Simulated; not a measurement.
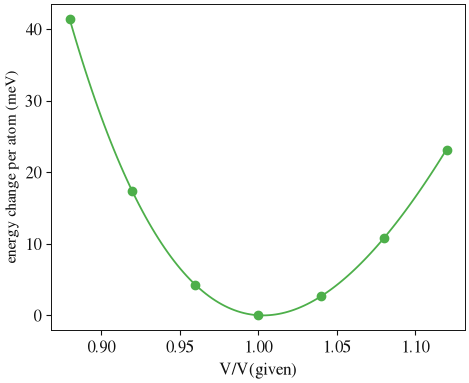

The figure shows the energy change per atom against V/V(given).

Computed with an electronic-structure code: plane-wave DFT, scalar-relativistic PAW made under PBE with cores redone for the functional, no dispersion; the given relaxed cell is scaled uniformly, energy at zero smearing counts from the unscaled cell, pressure at the given Fermi-Dirac smearing is positive in compression. Level: BLYP, no spin polarisation.

For which of these solids was it computed?
A. Hf, Pm-3m (No. 221), 25.8 Å³/atom
B. Y, P6_3/mmc (No. 194), 33.5 Å³/atom
C. In, P6_3/mmc (No. 194), 31.4 Å³/atom

C, In: energy change per atom from 0.00 meV to 41.42 meV, V0 31.5 Å³/atom, B0 21.6 GPa. The others give: Hf, energy change per atom from 0.00 meV to 96.88 meV, V0 25.81 Å³/atom, B0 69.6 GPa; Y, energy change per atom from 0.00 meV to 61.58 meV, V0 33.29 Å³/atom, B0 37.9 GPa.

Timing: 21 timed runs behind this (BLYP equation of state) took 0.67 to 4.9 s of wall time each (median 2.2 s), on 2 threads of Intel Xeon 6975P-C (Granite Rapids) or Intel Xeon Platinum 8259CL (Skylake/Cascade Lake). The hosts were shared, and the program was a development build.
